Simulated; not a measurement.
**Run report: InGa3P4, band-structure calculation (part 2 of 2)**

The same run, continued: InGa3P4 (8 atoms in the cell); DFT, HSE06, plane waves, PAW, no spin polarisation; cutoff 420 eV, 4×4×2 k-mesh, fixed occupations. The structure was built on a prototype by a generator; it need not be a known phase. The geometry comes from this level: r2SCAN.

## Output, continued
```
--- Forces (eV/Å), atoms counted from 1 ---
  atom   1  Ga     0.00000000     0.00000000    -0.00018692
  atom   2  P      0.00000000     0.00000000    -0.00235665
  atom   3  Ga     0.00000000     0.00000000     0.00000000
  atom   4  P     -0.00000000     0.00000000     0.00235665
  atom   5  Ga     0.00000000     0.00000000     0.00018692
  atom   6  P      0.00000000     0.00000000     0.06812130
  atom   7  In     0.00000000     0.00000000     0.00000000
  atom   8  P     -0.00000000     0.00000000    -0.06812130
  max |Σ_I F_I| component: 2.65e-25 eV/Å
--- Stress (GPa, compression-positive) ---
        0.710940       0.000000       0.000000
        0.000000       0.710940       0.000000
        0.000000       0.000000      -0.009594
  P = ⅓ Tr σ = 0.4708 GPa (4.708 kbar)
--- Band table (eV; the first three rows and the last of 12) ---
  k-point 0: bands = ["-10.6068", "-10.5869", "-10.5394", "-10.5356", "-10.5356", "-10.5231", "-10.5231", "-10.4883", "-10.4883", "-10.4775", "-10.4721", "-10.4451", "-10.4378", "-10.4359", "-10.4103", "-9.4422", "-9.2550", "-9.2550", "-9.1640", "-9.1391", "-6.8997", "-5.9084", "-5.6350", "-3.8458", "-0.4369", "2.7413", "2.7536", "3.7053", "3.7053", "4.6633", "4.6633", "5.0929", "5.0929", "6.5449", "6.6475", "6.6475", "8.8585", "8.8742", "9.1006", "9.6701", "9.7799", "10.9215"]
  k-point 1: bands = ["-10.6066", "-10.5871", "-10.5393", "-10.5354", "-10.5354", "-10.5234", "-10.5234", "-10.4882", "-10.4882", "-10.4771", "-10.4725", "-10.4450", "-10.4378", "-10.4359", "-10.4103", "-9.4424", "-9.2550", "-9.2550", "-9.1639", "-9.1391", "-6.7447", "-6.4477", "-4.6977", "-4.5436", "0.6456", "0.6823", "3.8360", "3.8360", "4.2182", "4.2182", "4.9567", "5.0370", "5.8048", "5.8048", "6.1792", "6.1792", "8.8985", "8.9534", "9.6770", "9.9129", "10.4219", "10.4464"]
  k-point 2: bands = ["-10.5950", "-10.5814", "-10.5556", "-10.5437", "-10.5307", "-10.5233", "-10.5162", "-10.4978", "-10.4946", "-10.4682", "-10.4648", "-10.4417", "-10.4400", "-10.4383", "-10.4148", "-9.4103", "-9.3052", "-9.2524", "-9.1542", "-9.1479", "-6.3551", "-5.4573", "-5.2065", "-3.8804", "-0.2233", "1.0417", "1.2565", "2.5360", "3.7682", "4.1516", "4.8338", "4.9235", "4.9330", "5.3251", "5.3331", "6.3963", "9.4392", "9.8700", "10.1487", "10.4868", "11.4891", "11.8711"]
  k-point 11: bands = ["-10.6119", "-10.6119", "-10.5725", "-10.5725", "-10.4918", "-10.4905", "-10.4889", "-10.4889", "-10.4696", "-10.4645", "-10.4595", "-10.4550", "-10.4529", "-10.4279", "-10.4246", "-9.3765", "-9.3765", "-9.2106", "-9.1857", "-9.1127", "-3.9372", "-3.9372", "-3.6616", "-3.6616", "-0.6562", "-0.6090", "-0.5699", "0.6078", "3.1595", "3.2954", "3.3350", "3.3350", "3.4353", "3.4464", "3.4860", "3.4860", "9.9476", "9.9476", "10.0975", "10.0975", "10.2242", "10.3008"]
```

## File bands.tsv
```
# k_distance	band_0	band_1	band_2	band_3	band_4	band_5	band_6	band_7	band_8	band_9	band_10	band_11	band_12	band_13	band_14	band_15	band_16	band_17	band_18	band_19	band_20	band_21	band_22	band_23	band_24	band_25	band_26	band_27	band_28	band_29	band_30	band_31	band_32	band_33	band_34	band_35	band_36	band_37	band_38	band_39	band_40	band_41
# fermi_ev = 6.647497
# lock_threshold_ev = 1e-6
# [0, 0, 0] at k_distance = 0.000000
# [0, 0.5, 0] at k_distance = 0.799938
# [0.5, 0.5, 0] at k_distance = 1.599876
# [0, 0, 0.5] at k_distance = 2.765553
# [0, 0.5, 0.5] at k_distance = 3.565491
# [0.5, 0.5, 0.5] at k_distance = 4.365429
# levels_relative_to = fermi_ev
# free_energy_ev = -19980.040559
# largest_residual_norms_ev = 6.541e-4 8.425e-4 1.141e-3 1.156e-3 1.304e-3 1.219e-3 9.941e-4 1.334e-3 1.374e-3 9.456e-4 9.856e-4 1.011e-3 1.166e-3 1.254e-3 1.413e-3 3.400e-4 2.669e-4 2.976e-4 2.574e-4 2.553e-4 2.706e-4 2.549e-4 2.337e-4 2.220e-4 4.781e-4 5.326e-4 8.198e-4 8.505e-4 8.949e-4 1.287e-3 1.383e-3 5.361e-4 1.642e-3 7.990e-4 6.414e-4 6.467e-4 1.137e-3 7.640e-4 1.102e-3 1.161e-3 1.205e-3 1.893e-3
0.000000	-17.254254	-17.234382	-17.186860	-17.183089	-17.183089	-17.170579	-17.170579	-17.135791	-17.135791	-17.124958	-17.119621	-17.092549	-17.085335	-17.083375	-17.057805	-16.089649	-15.902523	-15.902523	-15.811524	-15.786583	-13.547165	-12.555923	-12.282514	-10.493249	-7.084355	-3.906215	-3.893916	-2.942174	-2.942174	-1.984161	-1.984161	-1.554561	-1.554561	-0.102587	0.000000	0.000000	2.210984	2.226730	2.453099	3.022621	3.132392	4.273985
0.799938	-17.234658	-17.228946	-17.221660	-17.196613	-17.173776	-17.168244	-17.157157	-17.150928	-17.148595	-17.105930	-17.103675	-17.093429	-17.087953	-17.080816	-17.066525	-16.049291	-15.979052	-15.897239	-15.816732	-15.775624	-11.666216	-11.648764	-11.374998	-11.248170	-7.070530	-6.951867	-5.841286	-5.505141	-3.622308	-3.449070	-1.485756	-1.466380	-1.417972	-1.219576	-1.200093	-0.674733	2.196753	2.395742	3.661580	4.203052	5.264300	5.558612
1.599876	-17.259647	-17.259647	-17.219549	-17.219549	-17.139307	-17.138050	-17.136640	-17.136640	-17.117045	-17.112377	-17.107381	-17.102221	-17.099915	-17.075495	-17.072151	-16.023982	-16.023982	-15.858080	-15.833226	-15.760195	-10.591196	-10.591196	-10.301212	-10.301212	-7.348556	-7.264148	-7.164243	-6.000319	-3.774692	-3.717047	-3.570820	-3.570820	-2.942799	-2.840239	-2.840239	-2.728027	2.258832	2.258832	2.515051	2.726089	5.342896	5.342896
2.765553	-17.254087	-17.234604	-17.186843	-17.182889	-17.182889	-17.170944	-17.170944	-17.135686	-17.135686	-17.124633	-17.120038	-17.092503	-17.085309	-17.083412	-17.057783	-16.089859	-15.902533	-15.902533	-15.811427	-15.786583	-13.392234	-13.095210	-11.345207	-11.191127	-6.001856	-5.965164	-2.811517	-2.811517	-2.429252	-2.429252	-1.690789	-1.610449	-0.842679	-0.842679	-0.468316	-0.468316	2.251000	2.305933	3.029477	3.265426	3.774361	3.798883
3.565491	-17.234524	-17.228948	-17.221793	-17.196609	-17.173624	-17.168385	-17.157142	-17.150900	-17.148607	-17.105842	-17.103764	-17.093639	-17.087775	-17.080801	-17.066524	-16.049317	-15.979052	-15.897236	-15.816735	-15.775609	-11.636307	-11.634762	-11.413110	-11.269175	-6.657454	-6.627060	-6.469157	-6.127454	-2.494941	-2.387352	-2.279529	-2.248191	-1.472687	-1.464310	-1.431683	-0.678653	3.117443	3.153456	3.244450	3.695934	4.985450	5.438524
4.365429	-17.259413	-17.259413	-17.219976	-17.219976	-17.139293	-17.138038	-17.136422	-17.136422	-17.117138	-17.112036	-17.106952	-17.102478	-17.100422	-17.075380	-17.072090	-16.024006	-16.024006	-15.858071	-15.833215	-15.760193	-10.584662	-10.584662	-10.309082	-10.309082	-7.303687	-7.256513	-7.217377	-6.039701	-3.488024	-3.352137	-3.312482	-3.312482	-3.212190	-3.201081	-3.161474	-3.161474	3.300132	3.300132	3.450040	3.450040	3.576723	3.653338
```

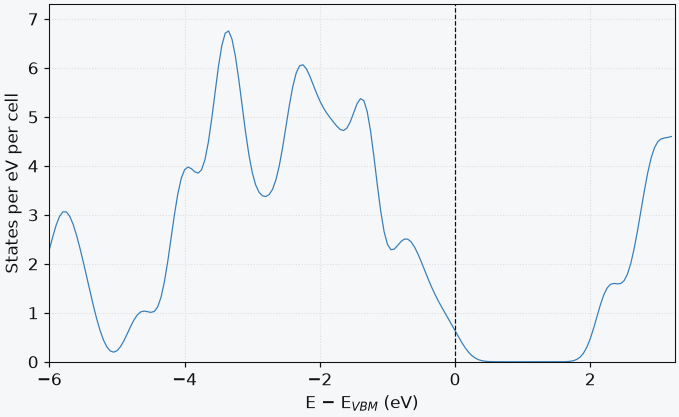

*Density of states (the curve is built from the levels of the k mesh with Gaussians 0.4 eV wide, which also blur the band edges), with energies from the valence-band top.*

There is a gap of 2.20 eV on the k-point mesh. Small ripples come from the finite k-point mesh.

The run was set up as follows.

## The input
```yaml
crystal:
  lattice:
    - [3.9272950659, 0.0, 0.0]
    - [0.0, 3.9272950659, 0.0]
    - [0.0, 0.0, 11.1772444588]
  atoms:
    - { symbol: Ga, position: [0.0, 0.0, 0.7599994355] }
    - { symbol: P, position: [0.0, 0.5, 0.8800760288] }
    - { symbol: Ga, position: [0.5, 0.5, 0.0] }
    - { symbol: P, position: [0.5, 0.0, 0.1199239712] }
    - { symbol: Ga, position: [0.0, 0.0, 0.2400005645] }
    - { symbol: P, position: [0.0, 0.5, 0.3587159726] }
    - { symbol: In, position: [0.5, 0.5, 0.5] }
    - { symbol: P, position: [0.5, 0.0, 0.6412840274] }
kpoints:
  mp_grid: { grid: [4, 4, 2] }
  band_path:
    path:
      - [0.0, 0.0, 0.0]
      - [0.0, 0.5, 0.0]
      - [0.5, 0.5, 0.0]
      - [0.0, 0.0, 0.5]
      - [0.0, 0.5, 0.5]
      - [0.5, 0.5, 0.5]
    npoints: 1
hamiltonian:
  xc: hse06
scf:
  occupations: { method: fixed }
  n_extra_bands: 6
output:
  forces: true
  stress: true
  eigenvalues: true
```

Command:
```bash
dft run input.yaml --threads 4 --pin off --max-ram 6451MiB --backend cpu --events-out ev --progress --plain --runs-dir out
```

## Results in brief

- outcome: converged
- space group (tolerance 0.01 Å): P-4m2 (115)
- electrons treated: 72
- free energy: −19980.0406 eV
- Fermi energy: 6.647 eV
- gap on the k-point mesh: 2.20 eV
- pressure: 0.47 GPa
- largest force (length of the vector): 0.068 eV/Å
- hardware: 4 threads of Intel Xeon @ 2.50GHz (Skylake/Cascade Lake), 16 GiB of memory available, shared host
- wall time: 2.3 min (CPU time 8.1 min)
- peak memory: 2.6 GiB

## Remarks

The program warns: the exchange loop's threshold is looser than advised for the stress; the SCF threshold is looser than advised for the printed stress.
